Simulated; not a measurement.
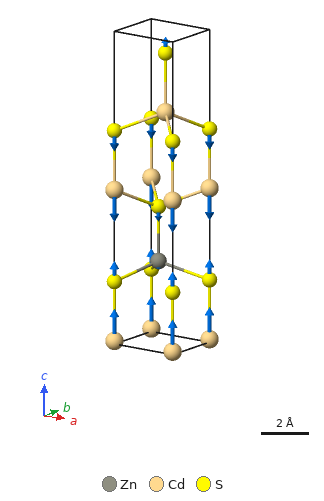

One vibrational mode of crystalline ZnCd3S4 (a generated structure) at the zone centre. The blue arrows give the relative displacements of the atoms. Style: ball-and-stick. Shown: the cell of the calculation, from a free direction.

Computed with DFT PBE, scalar-relativistic, plane waves, PAW.

Input file:
```yaml
crystal:
  lattice:
    - [4.0987363336, 0.0, 0.0]
    - [-2.0493681668, 3.5496097883, 0.0]
    - [0.0, 0.0, 13.4897070509]
  atoms:
    - { symbol: Zn, position: [0.3333333333, 0.6666666667, 0.2500627717] }
    - { symbol: Cd, position: [0.0, 0.0, 0.0095036348] }
    - { symbol: Cd, position: [0.0, 0.0, 0.4926775321] }
    - { symbol: Cd, position: [0.6666666667, 0.3333333333, 0.751093959] }
    - { symbol: S, position: [0.0, 0.0, 0.199561747] }
    - { symbol: S, position: [0.0, 0.0, 0.682037371] }
    - { symbol: S, position: [0.3333333333, 0.6666666667, 0.4245939619] }
    - { symbol: S, position: [0.6666666667, 0.3333333333, 0.9404700225] }
basis:
  ecutwfc: 420
kpoints:
  mp_grid: { grid: [12, 12, 2] }
hamiltonian:
  xc: pbe
scf:
  occupations: { method: fixed }
output:
  eigenvalues: true
phonons:
  method: dfpt
  dielectric: true
  rigid_motions: translations
  eigenvectors: true
  qmesh: [2, 2, 1]
  temperatures: { t_max: 1000, t_step: 100 }
  qpath:
    path:
      - [[0.0, 0.0, 0.0], [0.5, 0.0, 0.0], [0.33333333, 0.33333333, 0.0], [0.0, 0.0, 0.0], [0.0, 0.0, 0.5], [0.5, 0.0, 0.5], [0.33333333, 0.33333333, 0.5], [0.0, 0.0, 0.5]]
      - [[0.5, 0.0, 0.5], [0.5, 0.0, 0.0]]
      - [[0.33333333, 0.33333333, 0.5], [0.33333333, 0.33333333, 0.0]]
    npoints: 8
```

Run as
```bash
dft run input.yaml --threads 4 --pin off --max-ram 8192MiB --backend cpu --events-out ev --progress --plain --runs-dir out
```

Frequencies are those without the non-analytic (LO–TO) term.

Question: Describe the mode and give its frequency.

Answer: This is the A₁ mode at 100 cm⁻¹, optical level 4 of 14, counted from below, infrared- and Raman-active by symmetry. All motion is along c; the kinetic energy is shared as Cd 88 %, S 12 %. Its infrared intensity is 0.0014 (D/Å)²/amu.

A run of the PBE phonon calculation behind this took 27 min of wall time on 4 threads of Arm Neoverse V2, with a peak memory of 3.7 GiB. The host was shared, and the program was a development build.
